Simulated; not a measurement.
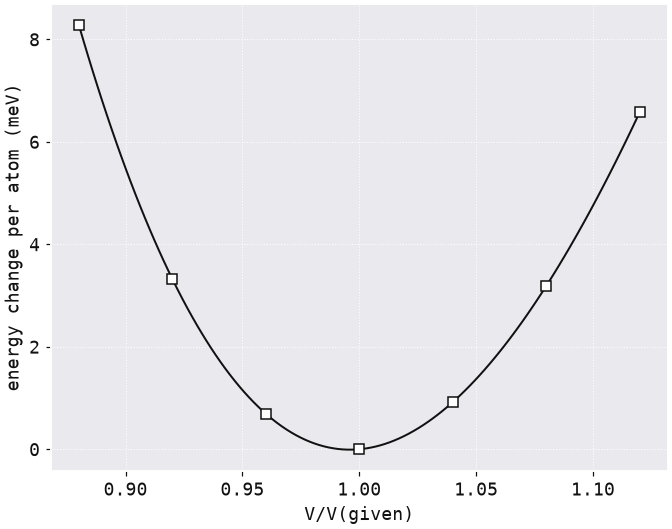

Plotted: energy change per atom against V/V(given) for Na, space group Fd-3m (No. 227).

The given structure:
```cif
data_structure
_symmetry_space_group_name_H-M 'P 1'
_symmetry_Int_Tables_number 1
_cell_length_a 5.2920
_cell_length_b 5.2920
_cell_length_c 5.2920
_cell_angle_alpha 60.000
_cell_angle_beta 60.000
_cell_angle_gamma 60.000
_cell_volume 104.79
loop_
_atom_site_label
_atom_site_type_symbol
_atom_site_fract_x
_atom_site_fract_y
_atom_site_fract_z
_atom_site_occupancy
Na1 Na 0.12500 0.12500 0.12500 1
Na2 Na 0.87500 0.87500 0.87500 1
```

Calculation: plane-wave DFT, scalar-relativistic PAW made under PBE with cores redone for the functional, no dispersion; the given relaxed cell is scaled uniformly, energy at zero smearing counts from the unscaled cell, pressure at the given Fermi-Dirac smearing is positive in compression. Level: PBEsol, no spin polarisation.

| setting | value |
| --- | --- |
| wave cutoff | 420 eV |
| smearing width | 0.1 eV |
| k mesh | 8×8×8 |

V(given) is 52.40 Å³/atom.

From this curve and the settings, what does the calculation give for the pressure at the same points?

The pressure falls from 0.50 GPa at V/V(given) 0.88 to −0.29 GPa at 1.12, and changes sign near 1.00.

```csv
V/V(given),pressure (GPa)
0.88,0.50
0.92,0.30
0.96,0.14
1.00,0.00
1.04,-0.11
1.08,-0.21
1.12,-0.29
```

Time and hardware: 7 timed runs behind this (PBEsol equation of state; inputs of 2 atoms) took 0.94 to 1.5 s of wall time each (median 1 s), on 2 threads of Arm Neoverse V1. The hosts were shared with other jobs. The program was a development build.
